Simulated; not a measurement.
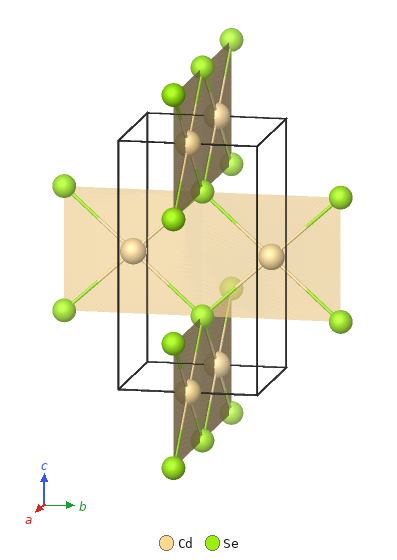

Shown here is a polyhedral view of the crystal, taken slightly off an axis. Lines trace the edges of the conventional unit cell. A few atoms beyond the faces are included. Cell: a = 4.09 Å, b = 4.09 Å, c = 7.36 Å, α = 90.00°, β = 90.00°, γ = 90.00°.

The cell started as a structure type filled with these elements by a generator (whether the compound takes this form wasn't checked). Earlier steps of the study may have refined or changed the cell and positions. It was run through an electronic-structure code as a DFT input.

> Give a description of the structure.

The stoichiometry is CdSe. The structure has P4_2/mmc (No. 131) symmetry and a primitive tetragonal lattice. With Z = 2, the cell contains 2 Cd, 2 Se. The polyhedra are CdSe4 squares; they share corners and edges. Each Cd has four Se in a distorted square planar arrangement at about 2.8 Å. The neighbours of Se are four Cd in a distorted tetrahedral arrangement at about 2.8 Å. The bonds build a three-dimensional framework.

The numbers come from DFT PBE, scalar-relativistic, plane waves, PAW, using wavefunction cutoff 420 eV, a 12×12×6 k-point grid, Gaussian smearing of 0.1 eV, no spin polarisation.

> What is the band gap, if any?

No gap: in this calculation bands cross the Fermi level.

> Predict the Bader charges.

Cd +0.72 e; Se -0.72 e.

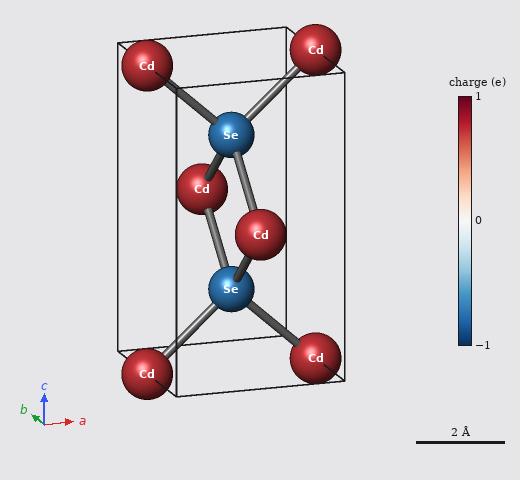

The atoms coloured by those charges. The run's cell of 4 atoms is drawn.

> Is the structure relaxed at this level of theory?

Yes. All forces vanish to within 0.01 eV/Å. The pressure is 0.0 GPa, close to zero.

Run time: the PBE single point behind this (4 atoms in its input) took 3.1 min of wall time on one thread of Arm Neoverse N1, with a peak memory of 0.87 GiB. Command: `dft run input.yaml --threads 1 --pin off --max-ram 2048MiB --backend cpu --events-out ev --progress --plain --runs-dir out`. The host was shared, so the time is rough. The program was a development build.
